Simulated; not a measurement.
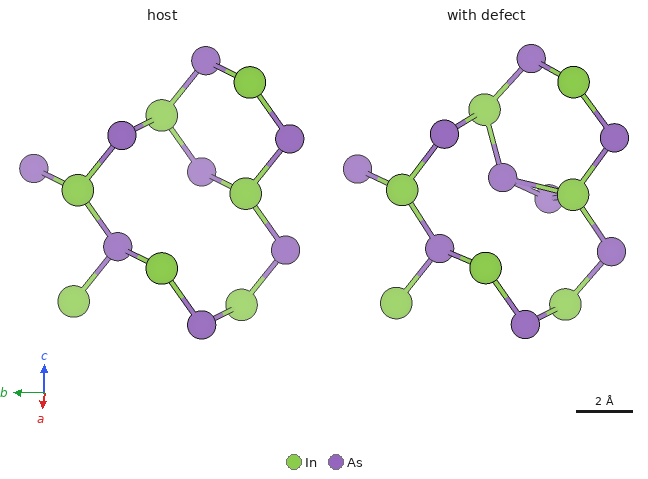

Left: perfect InAs. Right: the same region with one point defect, after relaxing the atoms in a supercell of 64 sites. The picture is a ball-and-stick view of the atoms within 6.0 Å of one point, in a slice 4.2 Å thick across the line of sight, seen from a free direction.

These are results of DFT, PBEsol, PAW, plane waves, not measurements. Settings: plane-wave cutoff 420 eV; k-point mesh 1 × 1 × 1; mesh shifted by (0.25, 0.25, 0.25); collinear spin. Fermi-Dirac smearing of 0.01 eV. The axes drawn are those of the host's conventional cell.

Which defect is it?

Answer. An extra arsenic atom is put between the host's atoms (an interstitial).

The charge state of the cell is 0.

What does the relaxation do around it?

Answer. The As atom starts with 4 As at 2.63 to 2.64 Å, 6 In at 3.04 to 3.05 Å around its place and ends with 1 As at 2.50 Å, 3 In at 2.56 to 2.81 Å. Of the host's atoms, an arsenic atom moves furthest from its site, by 1.41 Å. The As atom itself moves about 1.25 Å from where it was put, the exact value depending on how a shift of the host is counted. The cell's net moment is 1.00 μB.

Cost: the PBEsol relaxation behind this (65 atoms in its input) took 49 s (wall time) on one NVIDIA GB300 GPU, with 8 threads of Arm Neoverse V2. Command: `dft run in.yaml --threads 8 --pin off --max-ram 118750MiB --runs-dir r --events-out ev --progress --plain --backend cuda --devices 0,`. The machine was shared, and the program was a development build.
